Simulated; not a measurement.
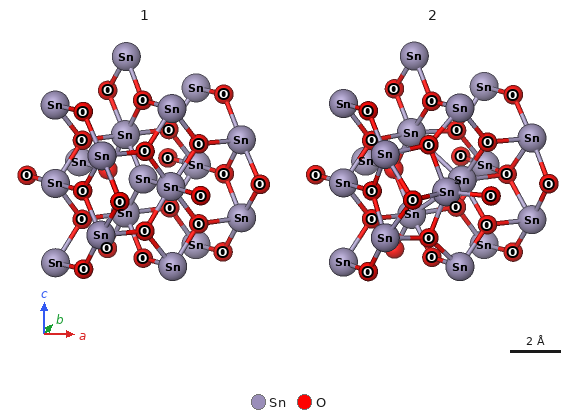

Two geometries of a defect cell of composition Sn25O47 (cell charge +1), drawn at one scale. One is the start of a relaxation, the other its converged end. A ball-and-stick model of the atoms within 5.0 Å of the atom that moves most (axes of the cell of the calculation (origin shifted)), seen slightly off an axis.

Level of theory: DFT, PBEsol, PAW, plane waves. Settings: plane-wave cutoff 420 eV; k-point mesh 1 × 1 × 1; mesh shifted by (0.25, 0.25, 0.25); collinear spin; atoms relaxed in a fixed cell; force threshold 0.03 eV/Å; at most 80 steps.

Which geometry has the lower energy?

Answer. Structure 2 is the relaxed one. After 19 geometry steps the energy has fallen by 15.406 eV per cell of the calculation. The largest force component goes from 17 to 0.0093 eV/Å. A Sn atom moves most: 1.24 Å along +a. By element the largest moves are Sn 1.24 Å, O 0.38 Å. The lattice vectors keep their values. Among the contacts that change: O–Sn 3.615 → 2.205 Å, O–Sn 3.470 → 2.192 Å, Sn–Sn 2.072 → 2.967 Å, O–Sn 2.082 → 2.963 Å. New near contacts form, among them: O–Sn (2.94 → 2.10 Å), O–Sn (3.47 → 2.19 Å), O–Sn (3.62 → 2.21 Å). Near contacts open, among them: O–Sn (2.08 → 2.96 Å), O–Sn (2.11 → 2.96 Å). Bond angles that change, for instance: Sn–Sn–O 178.9° → 102.2°, O–Sn–O 103.4° → 138.6°, Sn–Sn–Sn 101.2° → 68.7°. The program noted that the starting moments weren't kept.

Limits of the set-up: the cell is charged, on a uniform background, and energies carry no finite-size correction.

The PBEsol relaxation behind this (72 atoms in its input) took 20 s of wall time on one NVIDIA GB200 GPU, with 8 threads of Arm Neoverse V2. Command: `dft run in.yaml --threads 8 --pin off --max-ram 118750MiB --runs-dir r --events-out ev --progress --plain --backend cuda --devices 0, --max-vram 170GiB`. The host was shared with other jobs. The program was a development build.
